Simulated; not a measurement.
System: SiC₂N₄.

The calculation's input:

```
crystal:
  lattice:
    - [7.12061888, 0.0, 0.0]
    - [0.0, 2.72032277, 0.0]
    - [-3.56030944, 0.0, 6.16663684]
  atoms:
    - { symbol: C, position: [0.59386372, 0.5, 0.82494615] }
    - { symbol: Si, position: [0.82494615, 0.0, 0.23108243] }
    - { symbol: Si, position: [0.76891757, 0.0, 0.59386372] }
    - { symbol: C, position: [0.23108243, 0.5, 0.40613628] }
    - { symbol: C, position: [0.17505385, 0.5, 0.76891757] }
    - { symbol: C, position: [0.40613628, 0.0, 0.17505385] }
    - { symbol: "N", position: [0.33333334, 0.5, 0.66666667] }
    - { symbol: "N", position: [0.66666666, 0.0, 0.33333333] }
    - { symbol: "N", position: [0.70065891, 0.5, 0.6698534] }
    - { symbol: "N", position: [0.6698534, 0.0, 0.96919449] }
    - { symbol: "N", position: [0.03080551, 0.0, 0.70065891] }
    - { symbol: "N", position: [0.96919449, 0.5, 0.29934109] }
    - { symbol: "N", position: [0.29934109, 0.0, 0.3301466] }
    - { symbol: "N", position: [0.3301466, 0.5, 0.03080551] }
kpoints:
  mp_grid: { grid: [4, 8, 4] }
hamiltonian:
  xc: pbe
scf:
  occupations: { method: fermi_dirac, width: 0.02 }
relax:
  f_tol: 0.005
  cell: {}
output:
  write_density: true
  write_potential: true
  elf: true
  volumetric_format: npy
```

Below, planes, directions and counts refer to the conventional cell (a = 6.84 Å, b = 2.59 Å, c = 6.85 Å, α = 90.00°, β = 118.78°, γ = 90.00°).

The fields are those of the relaxed geometry.

Space group Pm; a cell that goes back to a database of computed crystals (as listed there, or changed since), not necessarily the ambient phase; started from the beta-nitride host prototype, which need not be the ambient phase.

Theory: DFT, PBE, plane waves, PAW.

Q: What will maps of the valence pseudo-density and electron localisation function show?

A: C–N (1.48 Å): ρ at the midpoint is about 1.9 e/Å³; the ELF peaks at about 0.90 between the atoms, as expected for a covalent bond.
C–N (1.52 Å): ρ is about 1.7 e/Å³ halfway; the ELF peaks at about 0.90 between the atoms; a covalent bond.
Si–N (1.69 Å): ρ is about 1.2 e/Å³ halfway; the ELF peaks at about 0.90 between the atoms: a shared but strongly polarised pair.

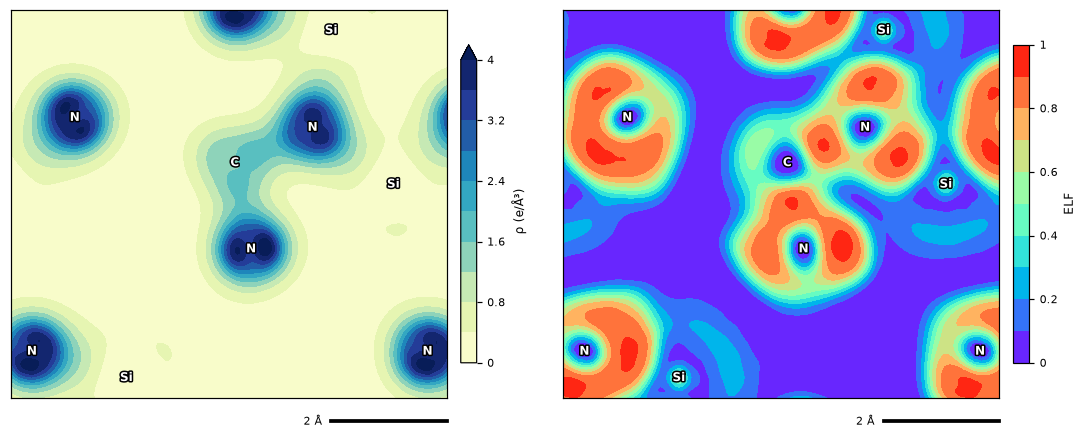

Computed valence pseudo-density and electron localisation function on the (010) plane of the conventional cell, in this order. 

Core electrons are frozen (PAW), and the valence fields are smoothed inside the atomic spheres.

Run time: the PBE relaxation behind this (14 atoms in its input) took 41 s of wall time on one NVIDIA H100 GPU, with 2 threads of AMD EPYC 7R13 (Zen 3). The machine was shared, so the time is rough. The program was a development build.
